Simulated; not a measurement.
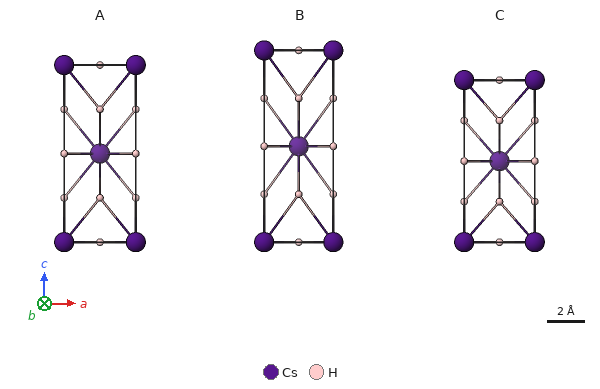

3 geometries from one relaxation of crystalline CsH$_{3}$ (a generated structure, set up in I4/mmm), in shuffled order. A ball-and-stick model of the conventional cell (2 times the calculation's cell), seen along the b axis. Lengths and directions refer to the drawn axes.

The calculation used DFT PBE, scalar-relativistic, plane waves, PAW. Settings: plane-wave cutoff 420 eV; k-point mesh 16 × 16 × 16; occupations gaussian; smearing width 0.1 eV; no spin polarisation; cell and atoms relaxed; force threshold 0.01 eV/Å; at most 80 steps.

Order the frames from highest to lowest energy.

C, A, B. They are steps 0, 2, 10, at +25.3 meV per atom, +8.0 meV per atom relative to the last. The atoms keep their places relative to the cell (all moves are under 0.005 Å). The volume changes by +13.4 %, with a = b 3.857 → 3.776 Å (−2.1 %), c 8.852 → 10.472 Å (+18.3 %). Some distances before and after: Cs–H 2.935 → 3.228 Å, Cs–H 2.727 → 2.670 Å. Bond angles that change, for instance: Cs–H–Cs 82.1° → 71.6°, Cs–H–Cs 124.6° → 131.1°. The space group stays I4/mmm (No. 139). After 7 accepted moves (10 points after the start) the energy has fallen by 25.3 meV per atom. All forces vanish by symmetry, so only the cell relaxes. The pressure goes from 1.75 to 0.00 GPa. The line search rejected the trial step at point 4 of the run, counted from 0. The SCF was repeated twice at an unchanged geometry on a basis and grid sized afresh for the cell, which shifted the energy by 2.3 meV per atom at most.

Cost: the PBE cell relaxation behind this (4 atoms in its input) took 3.5 min on one thread of Arm Neoverse V1, with a peak memory of 0.6 GiB. Launch command: `dft run input.yaml --threads 1 --pin off --max-ram 2048MiB --backend cpu --events-out ev --progress --plain --runs-dir out`. The host was shared, so the time is rough. The program was a development build.
